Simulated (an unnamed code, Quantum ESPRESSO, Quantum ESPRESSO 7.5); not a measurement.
# H-CC-F chair, 1 layer in a field-effect set-up

Aim: where the induced charge goes and how the bands change when H-CC-F chair, 1 layer is doped by a gate.

Program: Quantum ESPRESSO 7.5. Level of theory: plane-wave DFT, PBE, GBRV ultrasoft pseudopotentials (geometry by the unnamed code with PAW datasets; geometry under PBE). Results are calculated unless marked as measured.

## (1) Set-up

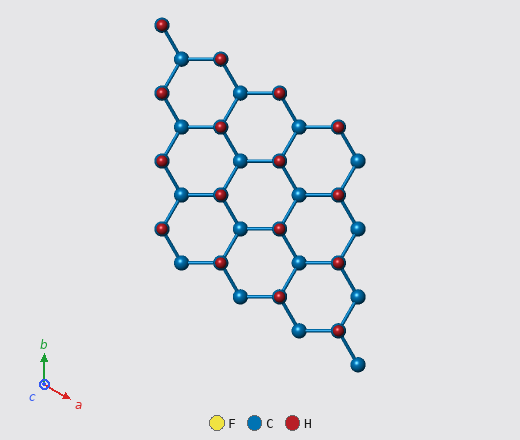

Start, viewed from above; fluorine yellow, carbon blue, hydrogen red. 4×4×1 cells are drawn. F lies hidden behind other atoms in this view.

The cell holds 4 atoms: 1 F, 2 C and 1 H. Cell: a = 2.508 Å, b = 2.508 Å, c = 24.907 Å, α = 90.0°, β = 90.0°, γ = 120.0°. Vacuum lies along c.

This sheet is a model structure: its symmetry is held, and its stability is not tested here.

## (2) Relaxation with the unnamed code

A relaxation in the unnamed code fixes the structure of this slab for the runs on it.

Input file input.yaml:

```yaml
crystal:
  lattice:
    - [2.508, 0.0, 0.0]
    - [-1.254, 2.1719917127, 0.0]
    - [0.0, 0.0, 24.9066666667]
  atoms:
    - { symbol: F, position: [0.6666666667, 0.3333333333, 0.4416488223] }
    - { symbol: C, position: [0.6666666667, 0.3333333333, 0.4950481799] }
    - { symbol: C, position: [0.3333333333, 0.6666666667, 0.5153907923] }
    - { symbol: H, position: [0.3333333333, 0.6666666667, 0.5583511777] }
kpoints:
  mp_grid: { grid: [12, 12, 1] }
hamiltonian:
  xc: pbe
scf:
  occupations: { method: fermi_dirac, width: 0.05 }
  convergence: { dr2_threshold: 1.0e-08 }
efield:
  axis: 3
  dipole_correction: true
  ramp_position: 0.97
  ramp_width: 0.04
relax:
  f_tol: 0.01
  cell: { fix: [c, alpha, beta] }
output:
  write_potential: true
  write_density: true
  volumetric_format: npy
```

Launch:

```console
> dft run input.yaml --threads 4 --pin off --max-ram 8192MiB --backend cpu --events-out ev --progress --plain --runs-dir out
```

Numbers of over 12 decimals in the logs are rounded to 6 here.

The program printed:

```text
Warning: relax.cell: scf.convergence.dr2_threshold = 1e-8 eV is looser than the 4e-10 eV advised for a relaxation that steers and ends on the stress (1e-10 eV for each atom of the cell: 4). What an SCF threshold leaves in a stress goes as its square root, and in the free energy as the threshold itself, and one threshold admits the most on a small cell: [figures from the program's tests cut] Set scf.convergence.dr2_threshold to 4e-10 eV or tighter. The threshold is an SCF's pass mark: one that does not reach it within its budget of iterations ends unconverged, or closes short of it on a stop that the run arms, and scf.convergence.dr2_threshold's page says what that costs each kind of run
Engine: dft, aarch64-unknown-linux-gnu
Pseudopotentials: kind: paw
Pseudopotential: F, paw, valence charge 7, recommended cutoff 420 eV (normal), F.paw
Pseudopotential: C, paw, valence charge 4, recommended cutoff 420 eV (normal), C.paw
Pseudopotential: H, paw, valence charge 1, recommended cutoff 420 eV (normal), H.paw
Functional definition: PBE
  parameter kappa = 0.804
  parameter beta = 0.066725
  exchange = pbe_x(kappa = kappa, mu = beta*pi^2/3)
  correlation = pbe_c(beta = beta)
Crystal: 4 atoms, lattice volume = 135.675 Å³
Basis set: ecut = 420 eV, 2645 PW (Γ), exchange–correlation on 36×36×360 points (8 copies of the dense FFT grid, shifted against one another)
Bands: 12, of which v1, the nominal top of the filled ones, is band 8 counted from 1 (7 counted from 0)
Symmetry: 6 space group operations
Space group: P3m1 (ITA 156), of the structure as read, at distance tolerance 5.1e-5 Å
k-points: 19 of 144 (time reversal used)
Non-local potential: F, projectors of the file, l = 0: 2, l = 1: 2, l = 2: 1
Non-local potential: C, projectors of the file, l = 0: 2, l = 1: 2, l = 2: 1
Non-local potential: H, projectors of the file, l = 0: 2, l = 1: 1
PAW form: soft (Blöchl's): semilocal exchange-correlation on the pseudo side does not see the compensation charge
PAW one-centre angular grid: F, 110 points (default); XC on 64 Gauss nodes
PAW one-centre angular grid: C, 110 points (default); XC on 64 Gauss nodes
PAW one-centre angular grid: H, 110 points (default); XC on 64 Gauss nodes
Initial density: superposition of atomic densities (neutral atoms: chi_scale 0, normalization atom), corrected by the library's trained network
Initial wavefunctions: pseudopotential atomic-orbital guess
Functional: x = pbe(κ = 0.804, μ = 0.219515), c = pbe(β = 0.066725)
SCF iter   1: F=—  HF=-1325.085368 eV  |F-HF|=—  |Δ(HF+E_count)|=         —  Δρ=4.51e-3  dr2=7.92e-2  ethr=1.77e-3  p=0.078 e·Å  D=1.04e-1 V/Å  ΔV_dip=-2.60 eV  dr2_dipole=1.75e-2  V_vac-E_F(+/−)=2.94/5.54 eV  ⟨swp⟩=7.1  Hψ=1681  notcnv=0
efield: sawtooth ramp at fractional position 0.9700 (set: `efield.ramp_position`, or a place that a band, a saddle search or an elastic batch's reference lends), width 0.0400; the density the first Hamiltonian is built on has a dipole p = 0.078 e·Å; the dipole correction subtracts the counter field D = 1.04e-1 V/Å, which shifts the + side's vacuum level by -2.60 eV against the − side's; the planar-averaged density in the ramp window peaks in size at 6.0e-6 e/Å³
preconditioner: auto → none  [insulator: Δε(μ)=2.851 eV  Ē_g=17.093 eV  σ=0.050 eV  W_gap=1.00  n_scr=14 (ndim 8)  ℏωp=12.8 eV  f_vac=0.773  D(μ)=0.00/eV (n_scr^D=0)  ε∞_Penn≈1.6]
SCF iter   2: F=—  HF=-1325.095302 eV  |F-HF|=—  |Δ(HF+E_count)|=   9.93e-3  Δρ=7.31e-3  dr2=1.36e-1  ethr=4.95e-4  p=0.159 e·Å  D=2.12e-1 V/Å  ΔV_dip=-5.29 eV  dr2_dipole=1.42e-2  V_vac-E_F(+/−)=1.90/7.19 eV  ⟨swp⟩=4.1  Hψ=698  notcnv=0
SCF iter   3: F=—  HF=-1325.066051 eV  |F-HF|=—  |Δ(HF+E_count)|=   2.93e-2  Δρ=2.34e-3  dr2=4.61e-3  ethr=4.95e-4  p=0.128 e·Å  D=1.70e-1 V/Å  ΔV_dip=-4.24 eV  dr2_dipole=3.00e-8  V_vac-E_F(+/−)=2.26/6.49 eV  ⟨swp⟩=3.6  Hψ=478  notcnv=0
SCF iter   4: F=—  HF=-1325.066684 eV  |F-HF|=—  |Δ(HF+E_count)|=   6.33e-4  Δρ=2.71e-4  dr2=7.73e-5  ethr=2.88e-5  p=0.138 e·Å  D=1.84e-1 V/Å  ΔV_dip=-4.58 eV  dr2_dipole=1.25e-6  V_vac-E_F(+/−)=2.01/6.59 eV  ⟨swp⟩=3.4  Hψ=557  notcnv=0
SCF iter   5: F=—  HF=-1325.066690 eV  |F-HF|=—  |Δ(HF+E_count)|=   5.58e-6  Δρ=1.06e-4  dr2=8.50e-6  ethr=4.83e-7  p=0.138 e·Å  D=1.85e-1 V/Å  ΔV_dip=-4.60 eV  dr2_dipole=5.01e-8  V_vac-E_F(+/−)=2.01/6.61 eV  ⟨swp⟩=2.4  Hψ=424  notcnv=0
SCF iter   6: F=—  HF=-1325.066702 eV  |F-HF|=—  |Δ(HF+E_count)|=   1.24e-5  Δρ=3.77e-5  dr2=1.86e-6  ethr=5.31e-8  p=0.138 e·Å  D=1.84e-1 V/Å  ΔV_dip=-4.59 eV  dr2_dipole=6.06e-9  V_vac-E_F(+/−)=2.01/6.60 eV  ⟨swp⟩=2.8  Hψ=423  notcnv=0
SCF iter   7: F=—  HF=-1325.066705 eV  |F-HF|=—  |Δ(HF+E_count)|=   2.42e-6  Δρ=1.21e-5  dr2=1.19e-7  ethr=1.16e-8  p=0.138 e·Å  D=1.85e-1 V/Å  ΔV_dip=-4.60 eV  dr2_dipole=2.69e-9  V_vac-E_F(+/−)=2.01/6.60 eV  ⟨swp⟩=2.8  Hψ=420  notcnv=0
SCF iter   8: F=—  HF=-1325.066705 eV  |F-HF|=—  |Δ(HF+E_count)|=   7.64e-7  Δρ=4.29e-6  dr2=1.22e-8  ethr=7.45e-10  p=0.138 e·Å  D=1.85e-1 V/Å  ΔV_dip=-4.60 eV  dr2_dipole=1.67e-10  V_vac-E_F(+/−)=2.00/6.60 eV  ⟨swp⟩=2.0  Hψ=364  notcnv=0
SCF iter   9: F=-1325.066706 eV  HF=-1325.066706 eV  |F-HF|=2.60e-9  |Δ(HF+E_count)|=   8.67e-8  Δρ=1.14e-6  dr2=6.76e-10  ethr=6.25e-11  p=0.138 e·Å  D=1.85e-1 V/Å  ΔV_dip=-4.60 eV  dr2_dipole=4.45e-12  V_vac-E_F(+/−)=2.00/6.60 eV  ⟨swp⟩=9.8  Hψ=1520  notcnv=0
SCF 1 converged in 9 iterations: F = -1325.066706 eV  dr2 = 6.76e-10
  greatest PAW one-centre occupation: 0.935 electrons in one spin orbital (limit 2), on the F atom at site 0 (counted from 0), in its partial waves of l = 0
relax step   1: F+E_penalty+E_count = -1325.06670552 eV  Δ(F+E_penalty+E_count) = +0.000e0 eV  max|allowed force component| = 1.992e0 eV/Å  Δτ_max = 0.0000 Å  P = +3.275 GPa  Ω = 135.675 Å³  fix = [c, alpha, beta]  reactions: c +3.820 GPa  (9 SCF iters, accepted)
Crystal: 4 atoms, lattice volume = 140.654 Å³
Basis set: ecut = 420 eV, 2825 PW (Γ), exchange–correlation on 36×36×360 points (8 copies of the dense FFT grid, shifted against one another)
Initial density: handed on by an earlier stage of this run
Initial wavefunctions: those handed on with the density
iter 1 solved again at ethr=2.27e-4 eV; its pass at ethr=3.10e-3 eV (dr2=3.63e-2 eV) is discarded
SCF iter   1: F=—  HF=-1325.174712 eV  |F-HF|=—  |Δ(HF+E_count)|=         —  Δρ=4.37e-3  dr2=3.85e-2  ethr=2.27e-4  p=0.144 e·Å  D=1.85e-1 V/Å  ΔV_dip=-4.60 eV  dr2_dipole=2.81e-4  V_vac-E_F(+/−)=1.97/6.57 eV  ⟨swp⟩=1.8  Hψ=1936  notcnv=0
[...]
relax step   6: F+E_penalty+E_count = -1325.18938007 eV  Δ(F+E_penalty+E_count) = +2.201e-4 eV  max|allowed force component| = 2.536e-2 eV/Å  Δτ_max = 0.0003 Å  P = +0.020 GPa  Ω = 142.729 Å³  energy of the carried Pulay correction = -4.247e-4 eV  fix = [c, alpha, beta]  reactions: c -0.017 GPa  (7 SCF iters, accepted)
[...]
relax step   7: F+E_penalty+E_count = -1325.18859809 eV  Δ(F+E_penalty+E_count) = +7.820e-4 eV  max|allowed force component| = 2.430e-1 eV/Å  Δτ_max = 0.0035 Å  P = +0.013 GPa  Ω = 142.792 Å³  energy of the carried Pulay correction = -5.065e-4 eV  fix = [c, alpha, beta]  (6 SCF iters, rejected (line search))
[...]
relax step   8: F+E_penalty+E_count = -1325.18927413 eV  Δ(F+E_penalty+E_count) = +1.059e-4 eV  max|allowed force component| = 3.020e-4 eV/Å  Δτ_max = 0.0003 Å  P = +0.001 GPa  Ω = 142.825 Å³  energy of the carried Pulay correction = -5.491e-4 eV  fix = [c, alpha, beta]  reactions: c +0.001 GPa  (6 SCF iters, accepted)
iter 1 solved again at ethr=1.07e-6 eV; its pass at ethr=3.10e-3 eV (dr2=1.71e-4 eV) is discarded
SCF iter   1: F=—  HF=-1325.189798 eV  |F-HF|=—  |Δ(HF+E_count)|=         —  Δρ=2.31e-5  dr2=8.77e-8  ethr=1.07e-6  p=0.152 e·Å  D=1.93e-1 V/Å  ΔV_dip=-4.80 eV  dr2_dipole=1.21e-10  V_vac-E_F(+/−)=2.28/7.08 eV  ⟨swp⟩=3.7  Hψ=2378  notcnv=0
efield: sawtooth ramp at fractional position 0.9700 (set: `efield.ramp_position`, or a place that a band, a saddle search or an elastic batch's reference lends), width 0.0400; the density the first Hamiltonian is built on has a dipole p = 0.152 e·Å; the dipole correction subtracts the counter field D = 1.93e-1 V/Å, which shifts the + side's vacuum level by -4.80 eV against the − side's; the planar-averaged density in the ramp window peaks in size at 8.5e-6 e/Å³
eigensolver tolerance schedule: the retry pair's looser diagonalisation over-reported the residual by 1943.95 of it (diagonalisation noise at 2.02 of the residual, at the tolerance the schedule requests for it); recorded, not acted on — ethr = c·dr2/N_el stays at c = 1.0e-1
preconditioner: auto → none  [insulator: Δε(μ)=2.632 eV  Ē_g=15.894 eV  σ=0.050 eV  W_gap=1.00  n_scr=14 (ndim 8)  ℏωp=12.4 eV  f_vac=0.777  D(μ)=0.00/eV (n_scr^D=0)  ε∞_Penn≈1.6]
SCF iter   2: F=—  HF=-1325.189854 eV  |F-HF|=—  |Δ(HF+E_count)|=   5.62e-5  Δρ=1.07e-5  dr2=1.68e-8  ethr=5.48e-10  p=0.152 e·Å  D=1.93e-1 V/Å  ΔV_dip=-4.80 eV  dr2_dipole=2.51e-10  V_vac-E_F(+/−)=2.28/7.07 eV  ⟨swp⟩=3.3  Hψ=520  notcnv=0
SCF iter   3: F=—  HF=-1325.189880 eV  |F-HF|=—  |Δ(HF+E_count)|=   2.65e-5  Δρ=3.51e-6  dr2=1.93e-8  ethr=6.25e-11  p=0.152 e·Å  D=1.93e-1 V/Å  ΔV_dip=-4.80 eV  dr2_dipole=2.14e-9  V_vac-E_F(+/−)=2.28/7.07 eV  ⟨swp⟩=16.1  Hψ=2081  notcnv=0
iter 4 met the thresholds in force, and the SCF goes on: an eigenvalue changes by 19.77 meV, over its tolerance of 3.16 meV (output.eigenvalues, Limitations)
SCF iter   4: F=-1325.189885 eV  HF=-1325.189883 eV  |F-HF|=2.09e-6  |Δ(HF+E_count)|=   2.39e-6  Δρ=1.90e-6  dr2=4.08e-9  ethr=6.25e-11  p=0.152 e·Å  D=1.93e-1 V/Å  ΔV_dip=-4.80 eV  dr2_dipole=5.15e-10  V_vac-E_F(+/−)=2.28/7.07 eV  ⟨swp⟩=9.2  Hψ=1791  notcnv=0
SCF iter   5: F=-1325.189885 eV  HF=-1325.189884 eV  |F-HF|=4.57e-7  |Δ(HF+E_count)|=   1.64e-6  Δρ=5.54e-7  dr2=1.23e-10  ethr=2.55e-11  p=0.152 e·Å  D=1.93e-1 V/Å  ΔV_dip=-4.80 eV  dr2_dipole=5.48e-12  V_vac-E_F(+/−)=2.28/7.07 eV  ⟨swp⟩=9.4  Hψ=1719  notcnv=0
SCF 9 converged in 5 iterations: F = -1325.189885 eV  dr2 = 1.23e-10
relax step   9: F+E_penalty+E_count = -1325.18988483 eV  Δ(F+E_penalty+E_count) = -6.107e-4 eV  max|allowed force component| = 4.150e-4 eV/Å  Δτ_max = 0.0000 Å  P = +0.004 GPa  Ω = 142.825 Å³  fix = [c, alpha, beta]  reactions: c +0.001 GPa  stress off target by 5.19e-3 GPa on what of the cell is left free  SCF on the basis re-selected at this cell (its energy is not comparable with the rows above)  (5 SCF iters)
basis re-selected at this cell: Δ(F+E_penalty+E_count) = -6.107e-4 eV, ΔP = +0.003 GPa vs the last step (what re-selecting the basis moved, of the pressure what is left beyond the Pulay correction that the steps carried, after the strain that the cell walked since its last selection, with what the two solves' SCF thresholds leave and, on support functions, any second-order correction that the steps lacked; it is no m [...]
WARN: The output density's exchange-correlation potential varies sharply where the density is thin. Do not read a vacuum level from v_tot or v_xc, or from such a field of the output density. On a cell that repeats whose density bears no net charge and no dipole along the vacuum's axis use v_es (v_loc + v_h of the components); under efield.dipole_correction with no amplitude use v_es + v_field, which holds any externa [...]
SCF converged after 5 iterations
an eigenvalue changed by more than its tolerance at an iteration that met the thresholds in force, so the SCF went on 1 time: the last check found none over its tolerance
Free energy (F): -1325.189885 eV
Harris-Foulkes:  -1325.189884 eV  (|F-HF|=4.57e-7)
Internal energy: -1325.189885 eV  (E = F + TS)
E sigma→0 (E₀):  -1325.189885 eV
Fermi energy:    -2.509699 eV
Dipole field:    D = 0.192650 V/Å  (p = 0.152058 e·Å, saw-weighted, corrected)
Work function:   Φ+ = 2.2760 eV   Φ− = 7.0742 eV
Levels:          The Fermi level and band energies are counted from a zero that moves with the ramp; work functions are not
--- Per-component energies (eV) ---
  E_band       = -200.021337
  E_kinetic    = 401.099001
  E_local      = -13109.765379  (includes V_loc(G=0)·N_el)
  E_nonlocal   = 128.144986
  E_hartree    = 6345.973177
  E_xc         = -184.528095
  E_vxc        = -232.569610  (∫ρ·V_xc dr)
  E_paw        = -399.178473  (= ΣΔE_a)
  E_vpaw       = -79.646375  (= ΣTr[D̂ρ^β])
  E_aug_tail   = 0.000689  (compensation charges beyond the density's cutoff)
  E_efield     = 0.014647  (sawtooth field / dipole correction)
  E_vefield    = 0.769033  (∫n·V_field dr)
  E_ewald      = 5493.049563
  E_smearing   = -0.000000  (= −TS)
  E_closure    = 0.000000  (closes the sum)
  Σ components = -1325.189885   (vs F -1325.189885, Δ=0.00e0)
--- Forces (eV/Å), atoms counted from 1 ---
  atom   1  F     -0.00000000     0.00000000     0.00003432
  atom   2  C     -0.00000000    -0.00000000    -0.00041377
  atom   3  C     -0.00000000     0.00000000     0.00016384
  atom   4  H     -0.00000000    -0.00000000     0.00022033
  max |Σ_I F_I| component: 4.71e-6 eV/Å
--- Stress (GPa, compression-positive) ---
        0.005195      -0.000000       0.000000
       -0.000000       0.005195      -0.000000
        0.000000      -0.000000       0.000693
  P = ⅓ Tr σ = 0.0037 GPa (0.037 kbar)
--- Band table (eV; the first three rows and the last of 19) ---
  k-point 0: bands = [... 4 lower, -6.9381, -6.9381, -3.8431, -3.8431, -1.2092, 0.1090, 1.0836, 2.2869]
  k-point 1: bands = [... 4 lower, -7.2791, -7.0741, -4.3595, -4.0368, -1.0051, 0.3215, 1.3096, 2.5285]
  k-point 2: bands = [... 4 lower, -8.0232, -7.4463, -5.3694, -4.4506, -0.4311, 0.9466, 1.9310, 2.9652]
  k-point 18: bands = [... 4 lower, -9.9087, -9.7551, -7.1662, -6.2851, 4.2374, 4.6204, 6.1942, 8.2717]
--- Relaxed structure (7 steps of the walk, 6 accepted, 2 SCFs on fresh bases) ---
  F+E_penalty+E_count = -1325.18988483 eV   max|allowed force component| = 4.150e-4 eV/Å   (the final SCF, on the basis selected at the relaxed cell)
  cell:  # Å, volume = 142.8245 Å³
    - [2.573228, 2.4139215632039046e-18, 0]
    - [-1.286614, 2.228481, 0]
    - [0, 0, 24.9066666667]
  atoms:
    - { symbol: F, position: [0.666667, 0.333333, 0.440589] }
    - { symbol: C, position: [0.666667, 0.333333, 0.495760] }
    - { symbol: C, position: [0.333333, 0.666667, 0.514860] }
    - { symbol: H, position: [0.333333, 0.666667, 0.559230] }
```

Wall time 8.1 s (4 threads of Arm Neoverse V2, shared host); peak memory 0.43 GiB; 30 s of CPU time.

The steps of the relaxation:

| step | energy less that of the first step (eV) | largest force component (eV/Å) | pressure (GPa) | volume (Å³) |
| --- | --- | --- | --- | --- |
| 1 | 0.0000 | 1.9920 | 3.28 | 135.68 |
| 2 | -0.0958 | 0.9279 | 1.21 | 140.65 |
| 3 | -0.1105 | 0.1570 | -0.05 | 142.14 |
| 4 | -0.1107 | 0.0034 | -0.02 | 142.40 |
| 5* | -0.1229 | 0.0073 | 0.12 | 142.40 |
| 6 | -0.1227 | 0.0254 | 0.02 | 142.73 |
| 7 | -0.1219 | 0.2430 | 0.01 | 142.79 |
| 8 | -0.1226 | 0.0003 | 0.00 | 142.82 |
| 9* | -0.1232 | 0.0004 | 0.00 | 142.82 |

Relaxation steps marked * repeat the geometry before them on a plane-wave basis chosen anew for their cell, so energy and pressure can jump there. Relaxation step 7 was tried and not accepted.

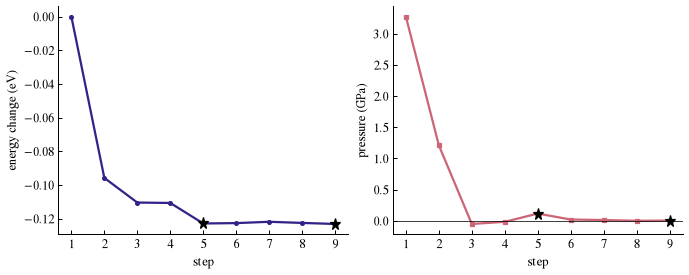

Energy and pressure along the relaxation. Stars mark steps on a basis chosen anew.

| cell as run | before | after | change |
| --- | --- | --- | --- |
| a (Å) | 2.508 | 2.573 | +2.6 % |
| b (Å) | 2.508 | 2.573 | +2.6 % |

The atoms that moved most (Å, along periodic axes as changes of fractional coordinates times the final cell, across vacuum about the mean position):

| atom | dx | dy | dz | length |
| --- | --- | --- | --- | --- |
| F1 | 0.000 | 0.000 | -0.026 | 0.026 |
| H4 | 0.000 | 0.000 | 0.022 | 0.022 |
| C2 | 0.000 | 0.000 | 0.018 | 0.018 |
| C3 | 0.000 | 0.000 | -0.013 | 0.013 |

Final coordinates:

```xyz
4
Lattice="2.5732 0.0000 0.0000 -1.2866 2.2285 0.0000 0.0000 0.0000 24.9067" Properties=species:S:1:pos:R:3
F     1.2866    0.7428   10.9736
C     1.2866    0.7428   12.3477
C     0.0000    1.4857   12.8235
H     0.0000    1.4857   13.9286
```

Numbers from this step:

| Property | Result |
| --- | --- |
| free energy | -1325.1899 eV |
| Fermi energy | -2.510 eV |
| gap by band count | 2.634 eV |
| symmetry operations | 6 |
| dipole along the normal | 0.1521 e·Å |
| vacuum level at the upper face over a Fermi level inside the gap | 2.276 eV |
| vacuum level at the lower face over a Fermi level inside the gap | 7.074 eV |

(Continued in part 2 of 7.)

[Logs are printed without paths, hosts, clocks, repeated set-up lines and the standing remarks that a program may print on its own settings, such as how far it seeks lower states.]

[Hosts, paths, dates, database ids (printed as entryN), source tags and the programs' standing remarks are cut or masked in the printed files.]

[Maps of the electrostatic potential energy from the unnamed code leave out the sawtooth potential of an applied field or a dipole correction, so their vacuum need not be flat; planar profiles and work functions include it.]
